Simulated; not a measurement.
```cif
data_structure
_symmetry_space_group_name_H-M 'P 1'
_symmetry_Int_Tables_number 1
_cell_length_a 2.9189
_cell_length_b 2.9189
_cell_length_c 4.0867
_cell_angle_alpha 90.000
_cell_angle_beta 90.000
_cell_angle_gamma 90.000
_cell_volume 34.82
loop_
_atom_site_label
_atom_site_type_symbol
_atom_site_fract_x
_atom_site_fract_y
_atom_site_fract_z
_atom_site_occupancy
V1 V 0.00000 0.00000 0.00000 1
V2 V 0.50000 0.50000 0.50000 1
N1 N 0.50000 0.50000 0.00000 1
N2 N 0.00000 0.00000 0.50000 1
```

Space group I4/mmm; the program warned that a starting moment wasn't kept; spin-polarised, but the moments vanished.

Theory: DFT, PBE, plane-wave PAW, default files, scalar-relativistic, frozen cores.

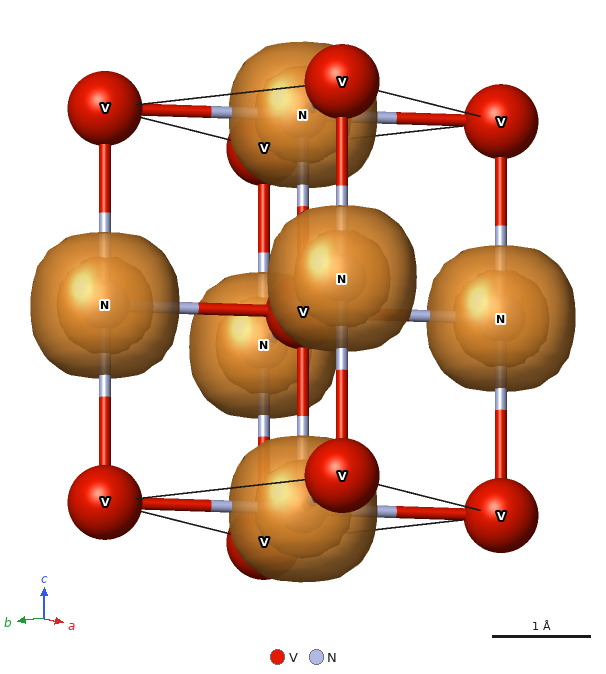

VN. Isosurface of the ELF at 0.75 (orange), seen at an oblique angle. Core shells and regions of very low density are left out. Sticks mark near contacts.

Core electrons are frozen (PAW), and the valence fields are smoothed inside the atomic spheres.

> Where are the electrons localised?

The ELF exceeds this value in two regions wrapped around N (the valence shell of each), counted in one cell of 4 atoms. Regions shared between cells count once.

Values along the shortest contacts:
V–N (2.04 Å): the ELF peaks at about 0.80 in the valence shell of N, 0.6 Å from its nucleus, and is about 0.20 at the midpoint; no shared electron pair shows on this line.

The run behind this (2 atoms in its input) took 92 s of wall time on one thread of Intel Xeon at 2.5 GHz (Skylake/Cascade Lake), with a peak memory of 0.61 GiB. Launch command: `dft run input.yaml --threads 1 --pin off --max-ram 3072MiB --backend cpu --events-out ev --progress --plain --runs-dir out`. The host was shared, so the time is rough. The program was a development build.
